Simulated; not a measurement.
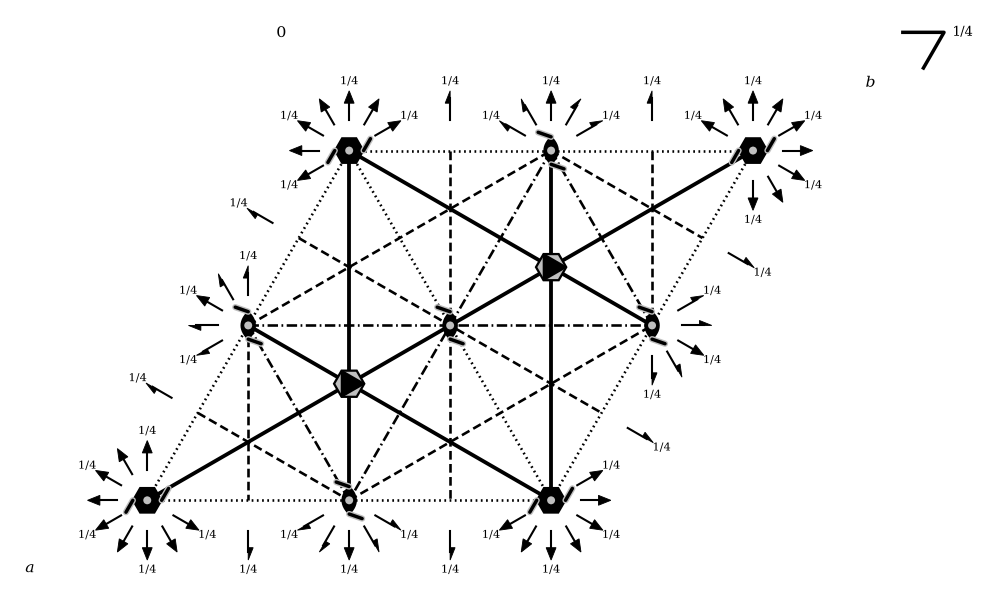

Symmetry elements of a space group, projected down c, computed from the operations of a computed or model structure of composition LuBi, which need not be its known form.

Symbols follow the International Tables: origin at the upper left, the third axis towards the viewer; heavy, dashed, dotted, dash-dotted and dash-dot-dot lines are mirror, in-plane glide, out-of-plane glide, diagonal (n; with arrows d) and double (e) glide planes seen edge on; arrows at the rim are 2 (full head) and 2₁ (half head) axes in the plane; the corner sign is a plane parallel to the page; fractions are heights. Handed screw axes carry their printed symbol instead of tails.

Question: Give the Hermann–Mauguin symbol and number.

Answer: P6₃/mmc, No. 194; primitive hexagonal, point group 6/mmm, 24 general positions a cell.

Question: List the elements shown.

Answer: −6 axes along c at (1/3, 2/3), (2/3, 1/3); 6₃ axes along c at (0, 0); 2₁ axes along c at (0, 1/2), (1/2, 0), (1/2, 1/2); inversion centres at (0, 0), (0, 1/2), (1/2, 0), (1/2, 1/2); mirror planes holding c and [1 2 0] or [2 1 0] or [−1 1 0]; in-plane glide planes holding c and [1 2 0] or [2 1 0] or [−1 1 0]; c glide planes normal to a*, at x = 0; n glide planes normal to a*, at x = 1/2; c glide planes normal to b*, at y = 0; n glide planes normal to b*, at y = 1/2; c glide planes holding c and [1 1 0]; diagonal glide planes holding c and [1 1 0]; a mirror plane normal to c at height 1/4; 2 axes along [1 1 0] at height 0; 2 axes along [1 2 0] at height 1/4; 2 axes along [2 1 0] at height 1/4; 2 axes along [−1 1 0] at height 1/4; 2 axes along a at height 0; 2 axes along b at height 0; 2₁ axes along [1 1 0] at height 0; 2₁ axes along [1 2 0] at height 1/4; 2₁ axes along [2 1 0] at height 1/4; 2₁ axes along [−1 1 0] at height 1/4; 2₁ axes along a at height 0; 2₁ axes along b at height 0. Heights repeat every half period; positions are (a, b) fractions, modulo 1.

Run time: the PBEsol fixed-volume relaxation behind this (4 atoms in its input) took 25 s (wall time) on 4 threads (processor not recorded). The program was a development build.
